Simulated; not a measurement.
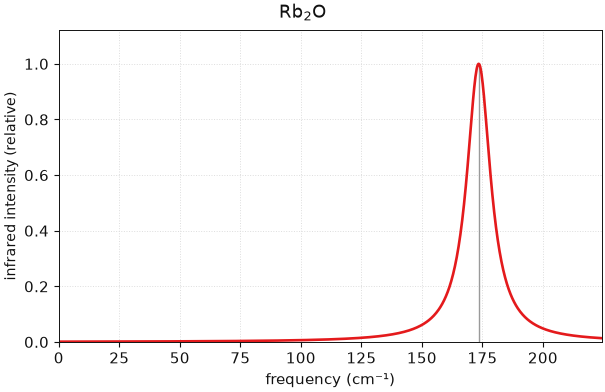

The picture above shows the infrared spectrum of the zone-centre phonons for Rb₂O, space group Fm-3m (No. 225) (cell built by us, not taken from a database). Lines are broadened by Lorentzians of 12 cm⁻¹ full width; the spectrum is scaled to its strongest line. These are zero-field (TO) frequencies; inactive modes don't show.

Structure:
```
O Rb
1.0
     0.00000    3.34493    3.34493
     3.34493    0.00000    3.34493
     3.34493    3.34493    0.00000
O Rb
1 2
Direct
  0.00000 0.00000 0.00000
  0.25000 0.25000 0.25000
  0.75000 0.75000 0.75000
```

Calculation: perturbation theory at the zone centre of a relaxed insulator, optical modes (intensities summed over a level), dielectric tensors and Born charges, a negative frequency is imaginary, spin-unpolarised plane waves. Level: PBEsol.

- periodic directions: 3
- potentials: PAW
- wave cutoff: 420 eV
- k mesh: 6×6×6

Q: Which are the strongest infrared lines?

A: The strongest infrared line is at 173.5 cm⁻¹, the only infrared-active level.

The PBEsol phonon run behind this took 46 s on 2 threads (processor not recorded). The program was a development build.
